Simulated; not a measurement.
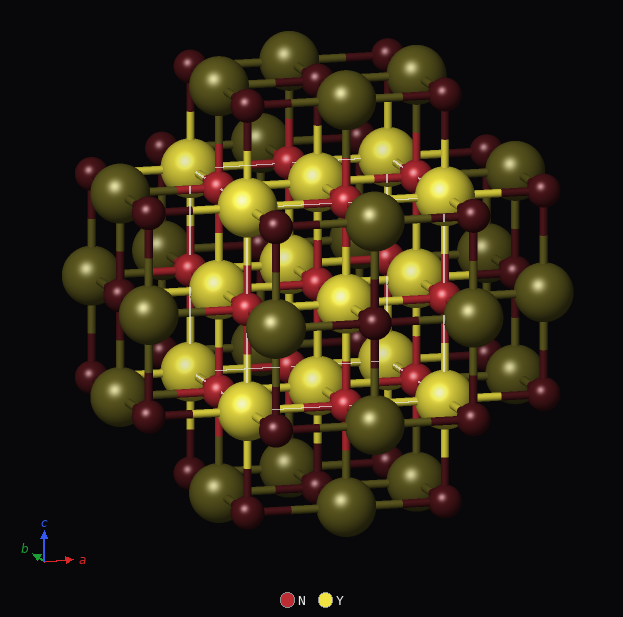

The image is a ball-and-stick drawing of a crystal, viewed slightly off an axis. One drawn cell (a repeat of the simulation cell) is framed, with atoms on its boundary repeated. Every bond is drawn to its end, so some atoms lie outside the box, in fainter colours.

YN, a = 4.896 Å, b = 4.896 Å, c = 4.945 Å, α = 90.00°, β = 90.00°, γ = 90.00°. Strictly the space group is I4/mmm (No. 139, within 0.01 Å). It is a distorted form of a face-centred cubic structure, space group Fm-3m (No. 225) within 0.25 Å: rock salt (NaCl type). Starting structure: a structure type filled with these elements by a generator (whether the compound takes this form wasn't checked). The cell was then strained or its atoms displaced on purpose. It went into a calculation with the program.

This one geometry was computed with an electronic-structure code (DFT, plane waves, PAW) at four levels of theory: r2SCAN, r2SCAN with spin-orbit coupling, PBE and HSE06. It was relaxed with r2SCAN and then strained.

Question: Which level gives the highest pressure at this volume, and what does that say about its equilibrium volume?

Answer: Highest: PBE (-0.6 GPa), which points to the largest equilibrium volume. Lowest, with the smallest volume: HSE06 (-3.0 GPa). Levels within 0.5 GPa of each other can't be told apart.

Question: How does the band gap change with the level of theory?

Answer: PBE: a gap of 0.19 eV, indirect; r2SCAN with spin-orbit coupling: a gap of 0.56 eV, indirect; r2SCAN: a gap of 0.58 eV, indirect; HSE06: a gap of 1.09 eV, indirect.

Question: Collect the results in a table.

Answer:
| level | cutoff (eV) | k-mesh of the run's cell | gap (eV) | pressure (GPa) |
| --- | --- | --- | --- | --- |
| r2SCAN | 500 | 10×10×10 | 0.58 | -1.7 |
| r2SCAN with spin-orbit coupling | 500 | 10×10×10 | 0.56 | -1.7 |
| PBE | 420 | 10×10×10 | 0.19 | -0.6 |
| HSE06 | 420 | 6×6×6 | 1.09 | -3.0 |

Gaps are taken on the k-mesh, the band path or extra points of each run.

Run times: 4 timed runs behind this (inputs of 2 atoms) needed 1.2 to 15 s of wall time each, on 2 threads of AMD EPYC 7R13 (Zen 3), plus one NVIDIA H100 GPU for 2 of the runs. Among them: PBE single point, 1.2 s on 2 threads; r2SCAN single point, 2.5 s on 2 threads; HSE06 single point, 15 s on one NVIDIA H100 GPU, with 2 threads. Each time covers all that its run computed. The hosts were shared, so the times are rough. The program was a development build.
